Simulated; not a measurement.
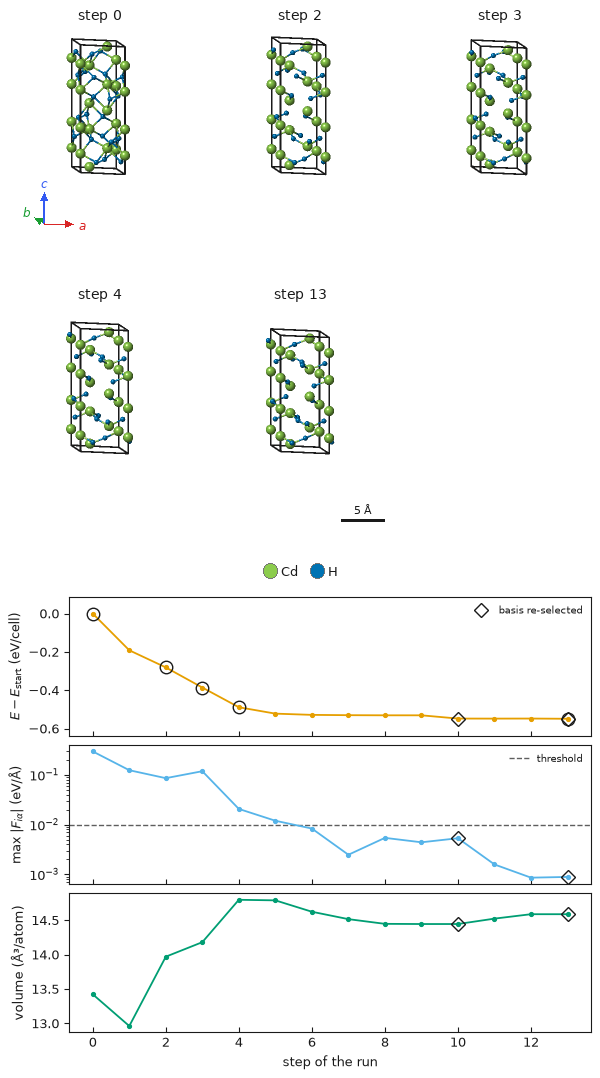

Frames of a relaxation of a crystal of Cd2H3 (built on the corundum_167 type), marked on the history of the run. A ball-and-stick model of the conventional cell (3 times the calculation's cell), seen slightly off an axis. Lengths and directions refer to the drawn axes.

Case: corundum type (R-3c, No. 167).

Method: DFT PBE, scalar-relativistic, plane waves, PAW.

Input
```yaml
crystal:
  lattice:
    - [2.7715478562, 1.6001539008, 5.0446333032]
    - [-2.7715478562, 1.6001539008, 5.0446333032]
    - [0.0, -3.2003078017, 5.0446333032]
  atoms:
    - { symbol: Cd, position: [0.85218, 0.85218, 0.85218] }
    - { symbol: Cd, position: [0.64782, 0.64782, 0.64782] }
    - { symbol: Cd, position: [0.14782, 0.14782, 0.14782] }
    - { symbol: Cd, position: [0.35218, 0.35218, 0.35218] }
    - { symbol: H, position: [0.05625, 0.44375, 0.75] }
    - { symbol: H, position: [0.75, 0.05625, 0.44375] }
    - { symbol: H, position: [0.44375, 0.75, 0.05625] }
    - { symbol: H, position: [0.94375, 0.55625, 0.25] }
    - { symbol: H, position: [0.25, 0.94375, 0.55625] }
    - { symbol: H, position: [0.55625, 0.25, 0.94375] }
basis:
  ecutwfc: 420
kpoints:
  mp_grid: { grid: [12, 12, 12] }
hamiltonian:
  xc: pbe
scf:
  occupations: { method: gaussian, width: 0.1 }
output:
  forces: true
  stress: true
  eigenvalues: true
relax:
  adjacent_minimum: "off"
  f_tol: 0.01
  max_steps: 80
  cell: { stress_tol: 0.05 }
```

Command:
```bash
dft run input.yaml --threads 1 --pin off --max-ram 2560MiB --backend cpu --events-out ev --progress --plain --runs-dir out
```

What happens along the run?

Answer. The largest moves relative to the cell, 0.88 Å, are those of H5, H6, H7, H8, H9 and H10. H5 goes along +a. Largest moves by element: H 0.88 Å, Cd 0.20 Å. The drawn cell changes as follows: a = b 5.543 → 6.058 Å (+9.3 %), c 15.134 → 13.770 Å (−9.0 %); the volume changes by +8.7 %. Some distances before and after: Cd1–H5 2.296 → 3.177 Å, Cd1–H10 2.160 → 1.901 Å. Among the angles between lasting bonds that change: Cd1–H8–Cd2 120.4° → 162.5°, H8–Cd1–H9 101.2° → 107.7°. The space group stays R-3c (No. 167). After 11 accepted moves (13 points after the start) the energy has fallen by 0.548 eV per cell of the calculation. The largest force component goes from 0.3 to 0.00088 eV/Å. The pressure goes from −0.89 to −0.01 GPa. At 2 points the geometry stayed and the basis and grid were re-selected for the new cell (energy shift of 16.9 meV per cell of the calculation at most each time). The run took 7.6 min on 1 thread of Intel(R) Xeon(R) 6975P-C (Granite Rapids), on a shared host, peak memory 1.1 GiB. Energy changes below include the shifts from bases selected anew. From step 0 to 2: H atoms move most (0.27 Å), volume +4.1 %, energy −0.281 eV per cell of the calculation. From step 2 to 3: H atoms move most (0.21 Å), volume +1.5 %, energy −0.105 eV per cell of the calculation. From step 3 to 4: H atoms move most (0.21 Å), volume +4.3 %, energy −0.103 eV per cell of the calculation. From step 4 to 13: H atoms move most (0.16 Å), volume −1.4 %, energy −60.1 meV per cell of the calculation.

```
step  E − E(0), meV/atom  largest force component, eV/Å  pressure, GPa  volume, Å³/atom                      note
   0                0.00                         0.2961          -0.89           13.423                          
   1              -19.15                         0.1240           0.95           12.962                          
   2              -28.07                         0.0858          -0.72           13.970                          
   3              -38.57                         0.1184           1.31           14.182                          
   4              -48.84                         0.0206          -0.20           14.798                          
   5              -52.17                         0.0119          -0.56           14.789                          
   6              -52.82                         0.0083          -0.13           14.624                          
   7              -52.98                         0.0025          -0.02           14.516                          
   8              -53.04                         0.0054           0.04           14.448                          
   9              -53.05                         0.0044          -0.01           14.445                          
  10              -54.74                         0.0053           0.09           14.445  same geometry, new basis
  11              -54.77                         0.0016           0.03           14.524                          
  12              -54.74                         0.0009          -0.01           14.588                          
  13              -54.85                         0.0009          -0.01           14.588  same geometry, new basis
```
